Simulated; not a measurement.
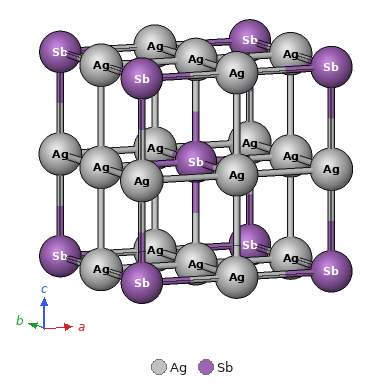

The image is a ball-and-stick drawing of a crystal, viewed slightly off an axis. The outline marks the conventional unit cell. Cell: a = 5.66 Å, b = 5.66 Å, c = 5.66 Å, α = 90.00°, β = 90.00°, γ = 90.00°.

Origin of the cell: a random cell made by a generator, so it need not be a real form of the compound. Earlier steps of the study may have refined or changed the cell and positions. It went into a calculation with the program.

### Explain the picture.

The material is Ag$_{3}$Sb. The atoms follow space group Im-3m (No. 229); the Bravais lattice is body-centred cubic. The cell has 8 atoms, namely 6 Ag, 2 Sb. Ag bonds to four Ag and two Sb in an octahedral arrangement (about 2.8 Å to Ag, 2.8 Å to Sb). Each Sb is bonded to six Ag in an octahedral arrangement at about 2.8 Å. The bonds build a three-dimensional framework.

Computational set-up: unnamed code, DFT PBE, scalar-relativistic, plane waves, PAW, wavefunction cutoff 420 eV, k-points about 0.13 Å⁻¹ apart, Gaussian smearing of 0.1 eV, no spin polarisation.

### Is the electronic structure metallic or gapped?

No gap: in this calculation bands cross the Fermi level.

### How charged are the atoms, by the Bader scheme?

Ag -0.02 e; Sb +0.07 e.

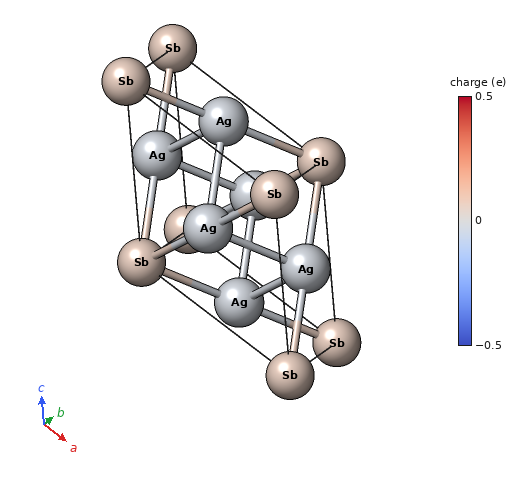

The atoms coloured by those charges. The run's cell of 4 atoms is drawn, so axes and origin can differ from the first picture.

### Is the structure relaxed at this level of theory?

Yes. All forces vanish to within 0.01 eV/Å. The pressure is 0.0 GPa, close to zero.

Timing: the PBE single point behind this (4 atoms in its input) took 71 s (wall time) on one thread of Arm Neoverse V1, with a peak memory of 0.57 GiB. The command was `dft run input.yaml --threads 1 --pin off --max-ram 2048MiB --backend cpu --events-out ev --progress --plain --runs-dir out`. The host was shared with other jobs. The program was a development build.
